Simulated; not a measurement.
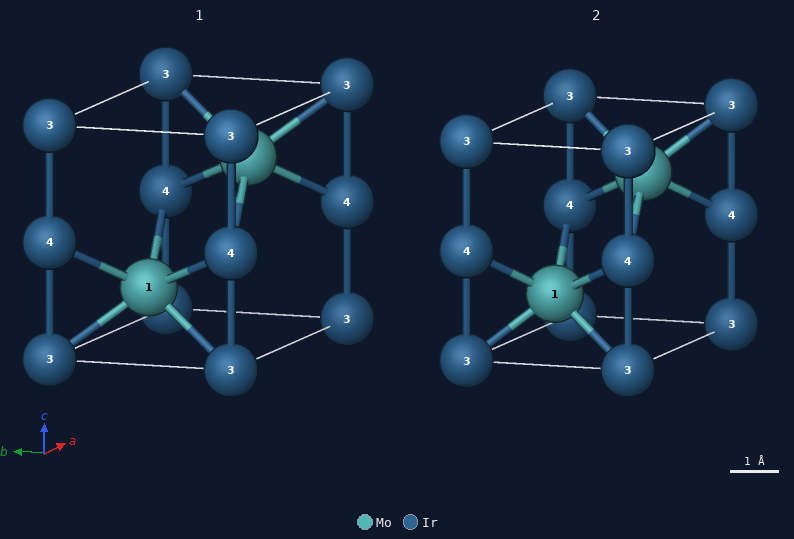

Two geometries of crystalline MoIr (a generated structure, set up in P6_3/mmc) (coarse preliminary run), drawn at one scale. One is the start of a relaxation, the other its converged end. A ball-and-stick model of the cell of the calculation, seen from a free direction.

The calculation used an electronic-structure code, DFT PBE, scalar-relativistic, plane waves, PAW. Set-up: plane-wave cutoff 420 eV; k-point mesh 6 × 6 × 4; occupations gaussian; smearing width 0.1 eV; no spin polarisation; cell and atoms relaxed; force threshold 0.04 eV/Å; at most 70 steps.

> Which of the two is the end point?

Structure 1 is the relaxed one. No atom moves by more than 0.005 Å relative to the cell. Cell: a = b 3.474 → 3.904 Å (+12.4 %), c 4.988 → 5.328 Å (+6.8 %). Volume +34.9 %. Near-neighbour distances that change, for instance: Ir–Mo 2.362 → 2.618 Å, Ir–Ir 2.494 → 2.664 Å. Among the angles between lasting bonds that change: Ir–Mo–Ir 63.7° → 61.2°. The space group stays P6_3/mmc (No. 194). The energy falls by 5.931 eV per cell of the calculation in 5 accepted moves (7 points after the start). All forces vanish by symmetry, so only the cell relaxes. The pressure goes from 135.28 to 0.16 GPa. The SCF was repeated twice at an unchanged geometry on a basis and grid sized afresh for the cell, which shifted the energy by 40.1 meV per cell of the calculation at most.

Run time: the PBE cell relaxation behind this (4 atoms in its input) needed 20 s (wall time) on one thread of Arm Neoverse V2, with a peak memory of 0.36 GiB. Launch command: `dft run input.yaml --threads 1 --pin off --max-ram 2560MiB --backend cpu --events-out ev --progress --plain --runs-dir out`. The host was shared, so the time is rough. The program was a development build.
